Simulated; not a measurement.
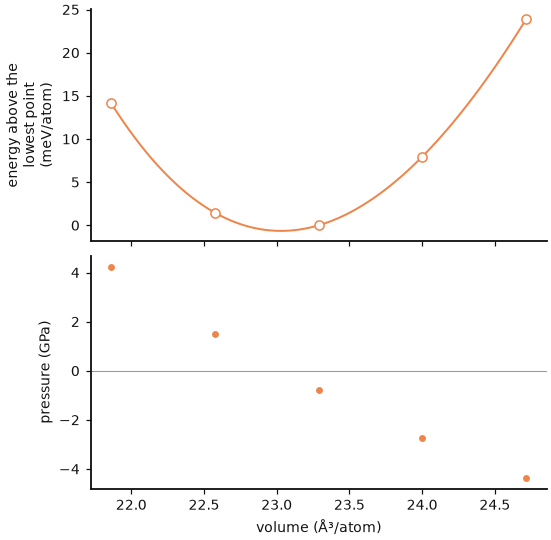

Figure. Energy above the lowest point and pressure against volume for GaAs, space group F-43m (No. 216) (one of a set of cubic test structures, which need not be the stable phase).

A third-order Birch–Murnaghan fit gives V0 = 23.03 Å³/atom, B0 = 72.6 GPa and B′ = 4.6. The energy above the lowest point is 14.1 meV/atom at volume 21.86 Å³/atom and 23.9 meV/atom at 24.71 Å³/atom; the lowest computed point is at volume 23.29 Å³/atom (0.0 meV/atom), and no other minimum shows among the points. The pressure falls from 4.245 GPa at volume 21.86 Å³/atom to −4.367 GPa at 24.71 Å³/atom, and changes sign near 23.04 Å³/atom.

Method: equation of state of a cubic crystal from periodic Kohn-Sham density functional theory without spin, third-order Birch-Murnaghan fit to the free energies; pressure corrected for the finite basis (development build). Level: HSE06.

structure type zinc blende; atoms in cell 2; space group number 216; lattice centring face-centred primitive; k mesh 4×4×4; occupation method Fermi–Dirac; occupation width 0.05 eV; wave cutoff 700 eV; datasets hard PAW; density tolerance 1e-10 eV; bands 22; density cutoff ratio 4; search for lower states default; exchange singularity regularized.

Note: modest k-mesh, values are not fully converged in k; pseudopotentials made with PBE, not this functional.

One of the inputs:
```
crystal:
  lattice:
    - [0.0, 2.85570411659, 2.85570411659]
    - [2.85570411659, 0.0, 2.85570411659]
    - [2.85570411659, 2.85570411659, 0.0]
  atoms:
    - { symbol: Ga, position: [0.0, 0.0, 0.0] }
    - { symbol: As, position: [0.25, 0.25, 0.25] }
kpoints:
  mp_grid: { grid: [4, 4, 4] }
hamiltonian:
  xc: hse06
  pseudopotentials:
    kind: paw
    paw:
      As: "pseudopotentials/pbe/paw/dft_paw_generated_hard_1/As.paw"
      Ga: "pseudopotentials/pbe/paw/dft_paw_generated_hard_1/Ga.paw"
scf:
  occupations: { method: fermi_dirac, width: 0.05 }
  convergence: { dr2_threshold: "1e-10 eV" }
  exx: { energy_threshold: "2e-8 eV", singularity: regularized }
output:
  forces: true
  stress: true
  eigenvalues: true
```

Run as:
```bash
dft run input.yaml --threads 2
```
